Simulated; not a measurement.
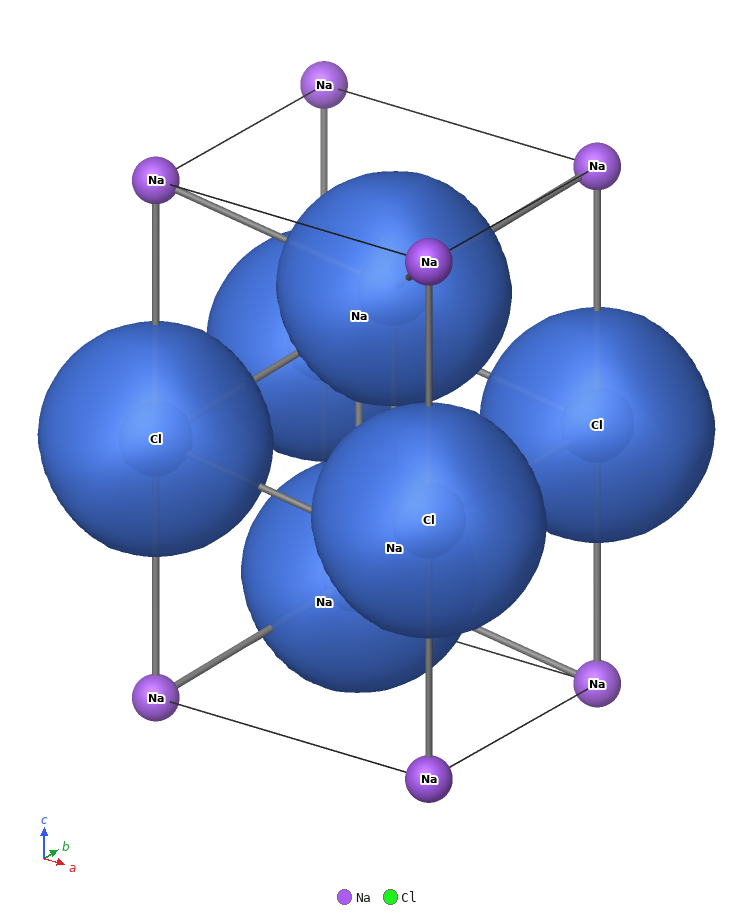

NaCl. Isosurface of the ELF at 0.7 (blue), seen slightly off an axis. Only the valence region is drawn (cores and ρ < 0.01 e/Å³ removed). Sticks mark near contacts.

Space group R-3m; started from the CsCl prototype, which need not be the ambient phase; changed on purpose from its base cell (epitaxial 111 strain +0.9%).

These are results of an electronic-structure code, DFT, r2SCAN, plane waves, PAW, not measurements.

Core electrons are frozen (PAW), and the valence fields are smoothed inside the atomic spheres.

Input file:

```
crystal:
  lattice:
    - [3.4597877194, -0.0302020726, -0.0302020726]
    - [-0.0302020726, 3.4597877194, -0.0302020726]
    - [-0.0302020726, -0.0302020726, 3.4597877194]
  atoms:
    - { symbol: Na, position: [0.0, 0.0, 0.0] }
    - { symbol: Cl, position: [0.5, 0.5, 0.5] }
kpoints:
  mp_grid: { grid: [8, 8, 8] }
  band_path:
    path:
      - [0.0, 0.0, 0.0]
      - [0.0, 0.5, 0.0]
      - [0.5, 0.5, 0.0]
      - [0.5, 0.5, 0.5]
      - [0.0, 0.5, 0.5]
    npoints: 1
hamiltonian:
  xc: r2scan
scf:
  occupations: { method: fixed }
  n_extra_bands: 4
output:
  forces: true
  stress: true
  eigenvalues: true
  write_density: true
  write_potential: true
  elf: true
  volumetric_format: npy
```

Run with:

```sh
dft run input.yaml --threads 4 --pin off --max-ram 3686MiB --backend cpu --events-out ev --progress --plain --runs-dir out
```

Below, planes, directions and counts refer to the conventional cell (a = 4.94 Å, b = 4.94 Å, c = 5.89 Å, α = 90.00°, β = 90.00°, γ = 120.00°).

### Where are the electrons localised?

At this value the surface marks out three regions wrapped around Cl (the valence shell of each), counted in one cell of 6 atoms. Any copies at cell faces, edges or corners count once.

Values along some short contacts:
Na–Cl (2.94 Å): the ELF peaks at about 0.90 in the valence shell of Cl, 0.8 Å from its nucleus, and falls to about 0 next to Na; a closed-shell, largely ionic contact. Na–Cl (3.01 Å): the ELF peaks at about 0.90 in the valence shell of Cl, 0.8 Å from its nucleus, and is about 0.40 at the midpoint: a largely ionic contact.

Timing: the r2SCAN single point behind this (2 atoms in its input) took 4.2 s on 4 threads (processor not recorded). The program was a development build.
